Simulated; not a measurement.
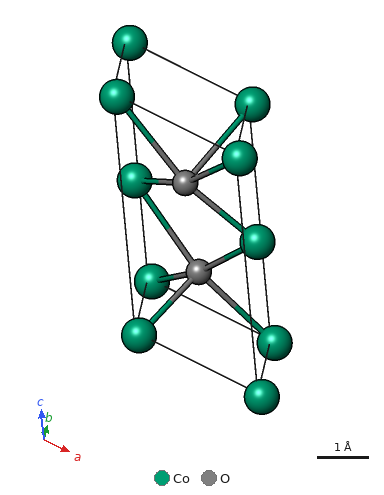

The image is a ball-and-stick drawing of a crystal, viewed from a general direction. The parallelepiped is the cell (the run's own, in a reduced setting).

```
CELL_PARAMETERS angstrom
-2.14501 -2.14593 -0.00632
-0.07252 2.21212 -2.27671
4.21756 -2.07979 -1.99933
ATOMIC_POSITIONS crystal
Co 0.02906 0.02059 0.98801
Co 0.03792 0.52123 0.52663
O 0.51002 0.23888 0.70150
O 0.48564 0.69737 0.21856
```

The calculation: unnamed code, DFT, PAW plane waves, PBE, spin-orbit, with E_cut = 420 eV, k-points about 0.36 Å⁻¹ apart, Gaussian smearing of 0.079 eV, spinor wavefunctions.

How large are the site moments, and how do they order?

In the lowest state found: non-collinear with a net moment (within this cell). Site moments: 2 Co 2.4 μB. The net spin moment of the whole cell is 4.4 μB, including what lies between the atoms and on sites without an arrow.

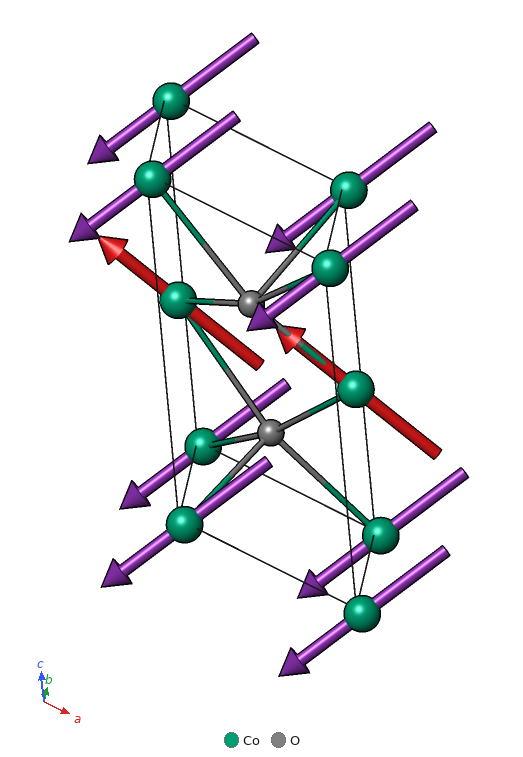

Arrows are the site magnetic moments above 0.25 μB (those induced on non-metal atoms are left out); longer means larger, in their computed directions (spin part only); red points roughly along the largest moment (counted as +), blue roughly against it and purple across it.

Shown is a known structure type with the cell strained and the atoms shaken on purpose, as it stood before any relaxation. An electronic-structure calculation with the program was run on it.

At this level of theory the cell isn't at rest (stretched, at -6 GPa and force components up to 1.0 eV/Å), so its distances can differ from those at equilibrium, the more so the softer the solid, and its magnetic state may change on relaxation.

Timing: the run behind this (4 atoms in its input) took 3 min (wall time) on 2 threads (processor not recorded). The program was a development build.
